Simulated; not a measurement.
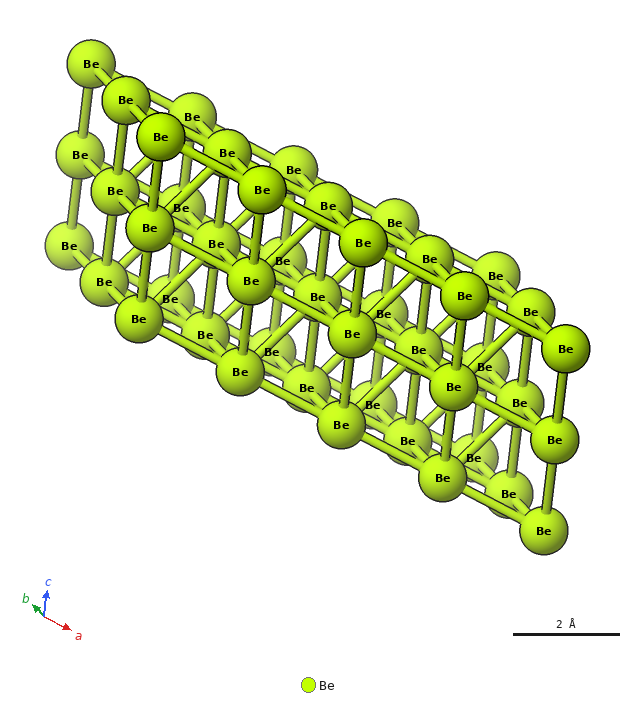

The structure (ball-and-stick view of the cell of the calculation, repeated 4 × 2 × 2, seen slightly off an axis). Near neighbours in the crystal (not all of them lie inside the picture): Be has 8 Be at 2.17 Å.

Run report: Be, field-gradient calculation

- system: Be (I4/mmm, 1 atom in the cell)
- method: DFT, PBE, all-electron PAW with datasets made for the crystal, scalar-relativistic, no spin polarisation

It belongs to a series of runs on one base structure; here: z stretched by -3 % at fixed volume, crystal datasets.

**The input**
```yaml
crystal:
  lattice:
    - [-1.2694215948, 1.2694215948, 1.2127282195]
    - [1.2694215948, -1.2694215948, 1.2127282195]
    - [1.2694215948, 1.2694215948, -1.2127282195]
  atoms:
    - { symbol: Be, position: [0.0, 0.0, 0.0] }
kpoints:
  mp_grid: { grid: [20, 20, 20] }
scf:
  occupations: { method: fermi_dirac, width: 0.05 }
hamiltonian:
  xc: pbe
  pseudopotentials: { kind: all_electron, datasets: crystal }
output:
  forces: true
  stress: true
  eigenvalues: true
  efg: { contact_densities: true }
```

Run as:
```bash
dft run input.yaml --threads 1 --pin off --max-ram 2048MiB --backend cpu --events-out ev --progress --plain --runs-dir out
```

**The program's output**
```
hamiltonian.pseudopotentials.datasets: crystal makes datasets for this crystal and solves the spheres of its atoms anew in each pass: cutoff 240.0 eV, the density's 960.0 eV; recipe 8992d9818574.33, for an error of 0.50 meV an atom under PBE, 0.5 meV for the cell; an energy difference from a run of another recipe may be off by several times the error for the cell, under r2SCAN by more, where some 0.1 meV an atom stays at smaller errors; Be in spheres of 1.080 Å, 2 of its electrons in bands
Engine: dft, x86_64-unknown-linux-gnu
Pseudopotentials: kind: all_electron
Pseudopotential: Be, paw, valence charge 2, recommended cutoff 240 eV (normal), crystal/all_electron/pbe/scalar/gaussian/Be, Koelling and Harmon's equation, gaussian nucleus
Functional definition: PBE
  parameter kappa = 0.804
  parameter beta = 0.06672455060314922
  exchange = pbe_x(kappa = kappa, mu = beta*pi^2/3)
  correlation = pbe_c(beta = beta)
Crystal: 1 atoms, lattice volume = 7.817 Å³
Basis set: ecut = 240 eV, 71 PW (Γ), exchange–correlation on 24×24×24 points (8 copies of the dense FFT grid, shifted against one another)
Bands: 5, of which v1, the nominal top of the filled ones, is band 1 counted from 1 (0 counted from 0)
Symmetry: 16 space group operations
Space group: I4/mmm (ITA 139), of the structure as read, at distance tolerance 2.0e-5 Å
k-points: 641 of 8000
Non-local potential: Be, projectors of the file, l = 0: 1, l = 1: 1
PAW form: soft (Blöchl's): semilocal exchange-correlation on the pseudo side does not see the compensation charge
PAW one-centre angular grid: Be, 110 points (default); XC on its mesh's 2019 points in the sphere
Initial density: superposition of atomic densities (neutral atoms: chi_scale 0, normalization atom)
Initial wavefunctions: pseudopotential atomic-orbital guess
Functional: x = pbe(κ = 0.804, μ = 0.2195149727645171), c = pbe(β = 0.06672455060314922)
iter 1 solved again at ethr=4.52e-4 eV; its pass at ethr=1.00e-1 eV (dr2=9.04e-3 eV) is discarded
SCF iter   1: F=—  HF=-401.660227 eV  |F-HF|=—  |Δ(HF+E_count)|=         —  Δρ=2.00e-2  dr2=8.86e-3  ethr=4.52e-4  ⟨swp⟩=2.8  Hψ=20482  notcnv=0
preconditioner: auto → none  [metal: Δε(μ)=0.036 eV  Ē_g=19.287 eV  σ=0.050 eV  W_gap=0.17  n_scr=0 (ndim 8)  ℏωp=18.8 eV  f_vac=0.001  D(μ)=0.24/eV (n_scr^D=0)]
SCF iter   2: F=—  HF=-401.763750 eV  |F-HF|=—  |Δ(HF+E_count)|=   1.04e-1  Δρ=1.08e-2  dr2=2.57e-3  ethr=4.43e-4  ⟨swp⟩=2.1  Hψ=6450  notcnv=0  defer=14
iter 3 solved again at ethr=3.81e-7 eV; its pass at ethr=1.29e-4 eV (dr2=7.62e-6 eV) is discarded
SCF iter   3: F=—  HF=-401.809079 eV  |F-HF|=—  |Δ(HF+E_count)|=   4.53e-2  Δρ=5.76e-4  dr2=6.49e-6  ethr=3.81e-7  ⟨swp⟩=2.0  Hψ=17491  notcnv=0  defer=6
eigensolver tolerance schedule: the retry pair's looser diagonalisation over-reported the residual by 0.18 of it (diagonalisation noise at 0.18 of the residual, at the tolerance the schedule requests for it); recorded, not acted on — ethr = c·dr2/N_el stays at c = 1.0e-1
SCF iter   4: F=—  HF=-401.809261 eV  |F-HF|=—  |Δ(HF+E_count)|=   1.83e-4  Δρ=2.17e-4  dr2=8.82e-7  ethr=3.24e-7  ⟨swp⟩=2.9  Hψ=4511  notcnv=0  defer=1
SCF iter   5: F=-401.809289 eV  HF=-401.809289 eV  |F-HF|=1.97e-9  |Δ(HF+E_count)|=   2.71e-5  Δρ=4.98e-6  dr2=4.10e-10  ethr=4.41e-8  ⟨swp⟩=3.0  Hψ=4586  notcnv=0  defer=1
SCF 1 converged in 5 iterations: F = -401.809289 eV  dr2 = 4.10e-10
  Residual-converged pass: ⟨swp⟩=2.0  Hψ=3880  notcnv=0  max |occ|·‖R‖ = 3.7e-6 eV (tolerance 3.7e-6 eV)  dr2=4.05e-10  dr2_onsite=2.89e-9  max |Δocc| = 2.0e-9
  greatest PAW one-centre occupation: 0.173 electrons in one spin orbital (limit 2), on the Be atom at site 0 (counted from 0), in its partial waves of l = 0
```

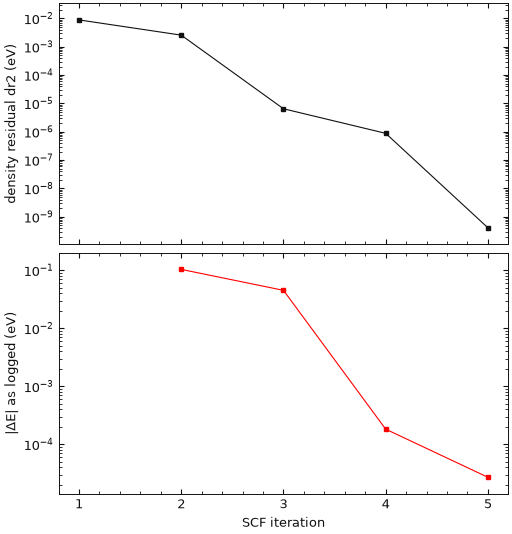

Convergence of the self-consistent field: density residual dr2 and size of the energy change against the SCF iteration. The residual falls at every step.

```
SCF converged after 5 iterations
Free energy (F): -401.809289 eV
Harris-Foulkes:  -401.809289 eV  (|F-HF|=1.97e-9)
Internal energy: -401.807485 eV  (E = F + TS)
E sigma→0 (E₀):  -401.808387 eV
Entropy (-TS):   -0.001803 eV (-1.803 meV/atom)
Past the cutoff: the bands carry plane waves up to 1.75 times it, of which those up to 1.5 times it add -0.000129 eV an atom, each by itself; the spheres take 0.000037 eV an atom off the energy for waves past 1.75 times it
By the cutoff:   a pressure is off by up to 0.005 GPa (1.2 times the spheres' own share and the shells' term, over an atom's volume, and 0.004 GPa: a bound that held against runs at twice the plane waves)
Past the cutoffs: a stress includes 0.0002 GPa for waves and charges beyond them, in addition to the slope of what the spheres take
In the spheres:  the bands' charges fall short by 3.5e-7 e at most (sound up to 1e-3)
Fermi energy:    9.611049 eV
--- Per-component energies (eV) ---
  E_band       = 7.373456
  E_kinetic    = 19.263826
  E_local      = 8.085149  (includes V_loc(G=0)·N_el)
  E_nonlocal   = 1.454723
  E_hartree    = 0.008469
  E_xc         = -15.967265
  E_vxc        = -20.543781  (∫ρ·V_xc dr)
  E_paw        = -385.891821  (= ΣΔE_a)
  E_vpaw       = -14.055814  (= ΣTr[D̂ρ^β])
  E_ewald      = -41.913048
  E_smearing   = -0.001803  (= −TS)
  E_closure    = 13.152481  (closes the sum)
  Σ components = -401.809289   (vs F -401.809289, Δ=0.00e0)
  The terms above E_closure are by the made datasets' own strengths, without shells solved beside the bands.
--- Forces (eV/Å), atoms counted from 1 ---
  atom   1  Be    -0.00000000     0.00000000     0.00000000
  max |Σ_I F_I| component: 7.70e-34 eV/Å
--- Stress (GPa, compression-positive) ---
       -1.014215       0.000000       0.000000
        0.000000      -1.014215       0.000000
       -0.000000      -0.000000       2.724238
  P = ⅓ Tr σ = 0.2319 GPa (2.319 kbar)
--- PAW observables at the nuclei: V_zz in 10²¹ V/m², potentials from the cell's mean, atoms counted from 1 ---
  atom   1  Be V_zz =    -0.066115   η = 0.0000   by run symmetry: allowed
            electrostatic potential = -242.648635 V   contact ρ = 238.417311 e/Å³
--- Band table (eV; the first three rows and the last of 641) ---
  k-point 0: bands = ["-2.6826", "28.8619", "28.8619"]
  k-point 1: bands = ["-2.5974", "28.2970", "28.8092"]
  k-point 2: bands = ["-2.3416", "26.7023", "28.1958"]
  k-point 640: bands = ["12.9889", "12.9889", "14.8179"]
```

**Key numbers**

```csv
quantity,value
outcome,converged
space group (tolerance 0.01 Å),I4/mmm (139)
electrons in bands,2
free energy,−401.8093 eV
Fermi energy,9.611 eV
pressure,0.23 GPa
field gradient V_zz (10²¹ V/m²),Be −0.0661
largest force (length of the vector),under 0.001 eV/Å
hardware,"1 thread of AMD EPYC (Zen 5), 16 GiB of memory available, shared host"
wall time,3.1 s
peak memory,0.37 GiB
```
